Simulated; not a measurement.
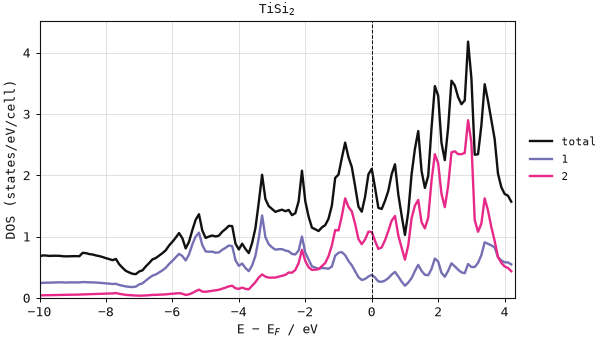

Density of states. Energies are counted from the Fermi level. The partial curves are projected on Löwdin-orthogonalised atomic shells.

Calculation on AlB2-type TiSi2, space group P6/mmm, 3 atoms in the cell; a = 4.375 Å, c = 2.561 Å (hexagonal axes).

Method: LDA, Ti d U = 3 eV, built-in PAW, no spin polarisation, no spin-orbit coupling, 7×7×10 k mesh in the self-consistent step, 420 eV cutoff, Fermi-Dirac smearing of 0.05 eV.

**Assign each number in the legend. The candidates: Si p, Ti d.**

1 is Si p; 2 is Ti d.

**Metal or insulator, and how many states lie at the Fermi level?**

It is a metal. The density of states at the Fermi level is about 1.8 per eV and cell (mean within 0.25 eV), or 0.6 per atom.

The density of states comes from the program's own step for it, whose mesh and broadening can differ from those of the self-consistent step. The PAW data sets were made with another functional. The cell is at −4 GPa in this functional. The cell was built by a generator and needn't be a form met in nature.

Cost: a run of the calculation behind this (3 atoms in its input) took 3.8 s of wall time on 2 threads of Arm Neoverse V2, with a peak memory of 0.33 GiB. The host was shared, so the time is rough. The program was a development build.
